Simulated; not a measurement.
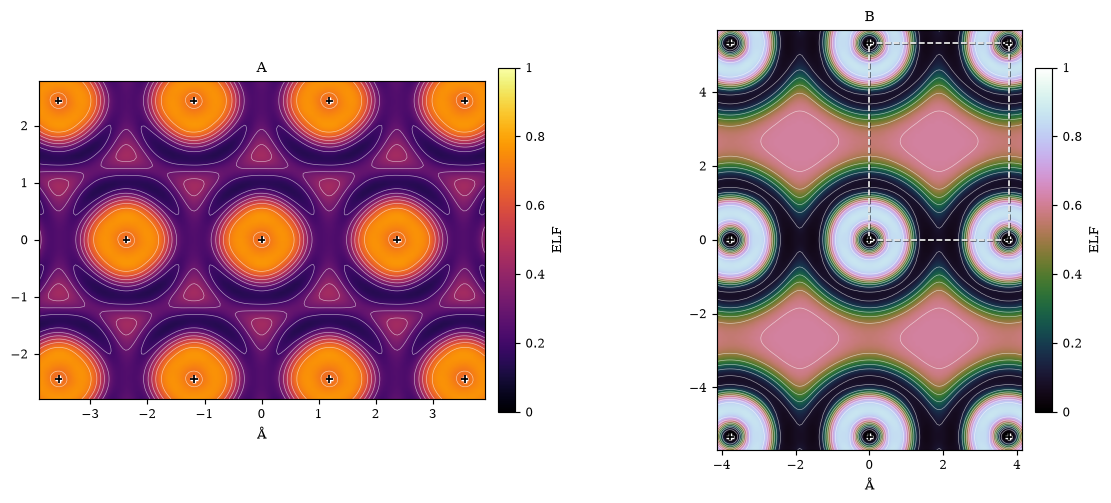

The ELF of 2 systems, each on a plane through atoms (crosses mark nuclei in the plane).

All numbers below come from an electronic-structure code, DFT, PBEsol, plane waves (420 eV) with PAW, scalar-relativistic.

System 1: V, the (001) plane of the conventional cell. Space group Fddd; set up as V, beta-Sn type; a generated structure, not necessarily the stable one; changed on purpose from its base cell (volume × 0.96); computed pressure about 8 GPa in this cell; computed without spin polarisation.

```yaml
crystal:
  lattice:
    - [0.00048, 0.00048, -2.37217]
    - [-3.44828, -3.44828, 0.00177]
    - [-6.16233, 6.16233, 0.00000]
  atoms:
    - { symbol: V, position: [0.50000, 0.50000, 0.00000] }
    - { symbol: V, position: [0.00000, 0.50000, 0.50000] }
    - { symbol: V, position: [0.50000, 0.00000, 0.50000] }
    - { symbol: V, position: [0.00000, 0.00000, 0.00000] }
    - { symbol: V, position: [0.75000, 0.75000, 0.24999] }
    - { symbol: V, position: [0.25000, 0.75000, 0.74999] }
    - { symbol: V, position: [0.75000, 0.25000, 0.74999] }
    - { symbol: V, position: [0.25000, 0.25000, 0.24999] }
```

System 2: Sr, the (110) plane of the conventional cell. Space group Pm-3m; set up as Sr, simple cubic; a generated structure, not necessarily the stable one; a base cell at its own volume.

```xyz
1
Lattice="3.7755 0.0000 0.0000 0.0000 3.7755 0.0000 0.0000 0.0000 3.7755" Properties=species:S:1:pos:R:3 pbc="T T T"
Sr    0.0000    0.0000    0.0000
```

Which map belongs to which system?

Panel A is system 1, V: the plane holds V. V–V (2.37 Å): the ELF is about 0.25 at the midpoint: no localised pair shows between them. Panel B is system 2, Sr: the plane holds Sr. Sr–Sr (3.78 Å): the ELF is about 0.10 at the midpoint (no shared electron pair shows on this line).

Cost: of two timed runs behind this (PBEsol equation of state), the shorter took 1.6 s of wall time and the longer 24 s, on 2 threads of Arm Neoverse V1. The hosts were shared, so the times are rough. The program was a development build.
